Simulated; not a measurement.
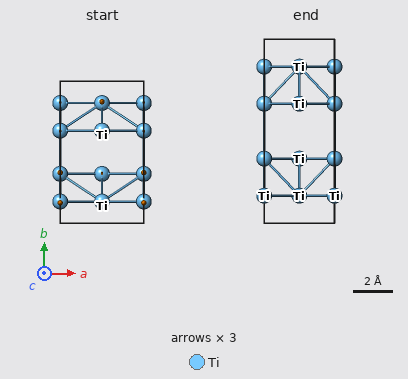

The structure of solid Ti (built on the alpha-gallium_64 type) (coarse preliminary run) before (left) and after (right) a relaxation, at one scale. The orange arrows give the displacements (the part carried along by the change of the cell is left out), magnified 3 times.

Style: ball-and-stick. Shown: the conventional cell (2 times the calculation's cell), along the c axis. Lengths and directions refer to the drawn axes.

Case: alpha-gallium type (Cmce, No. 64).

Method: DFT PBEsol, scalar-relativistic, plane waves, PAW. Settings: plane-wave cutoff 420 eV; k-point mesh 4 × 4 × 4; occupations gaussian; smearing width 0.1 eV; no spin polarisation; cell and atoms relaxed; force threshold 0.04 eV/Å; at most 70 steps.

Describe what moved and what it gained.

Answer. The largest moves relative to the cell, 0.32 Å, are those of Ti atoms. The volume changes by −0.8 %, with a 4.389 → 3.691 Å (−15.9 %), b 7.438 → 9.654 Å (+29.8 %), c 4.395 → 3.994 Å (−9.1 %). Some distances before and after: Ti–Ti 3.626 → 2.719 Å, Ti–Ti 2.371 → 2.882 Å, Ti–Ti 2.633 → 2.787 Å, Ti–Ti 2.662 → 2.719 Å. New near contacts form: Ti–Ti (3.63 → 2.72 Å). The space group (tolerance 0.01 Å) goes from Cmce (No. 64) to Fmmm (No. 69). Over 13 accepted moves (16 points after the start) the energy falls by 3.575 eV per cell of the calculation. Largest force component: 0.34 eV/Å at the start, 0.023 eV/Å at the end. Pressure: 5.44 GPa at the start and 0.23 GPa at the end. The line search rejected the trial step at point 6 of the run, counted from 0. The SCF was repeated twice at an unchanged geometry on a basis and grid sized afresh for the cell, which shifted the energy by 0.142 eV per cell of the calculation at most. The run took about 50 core-seconds on a shared host.
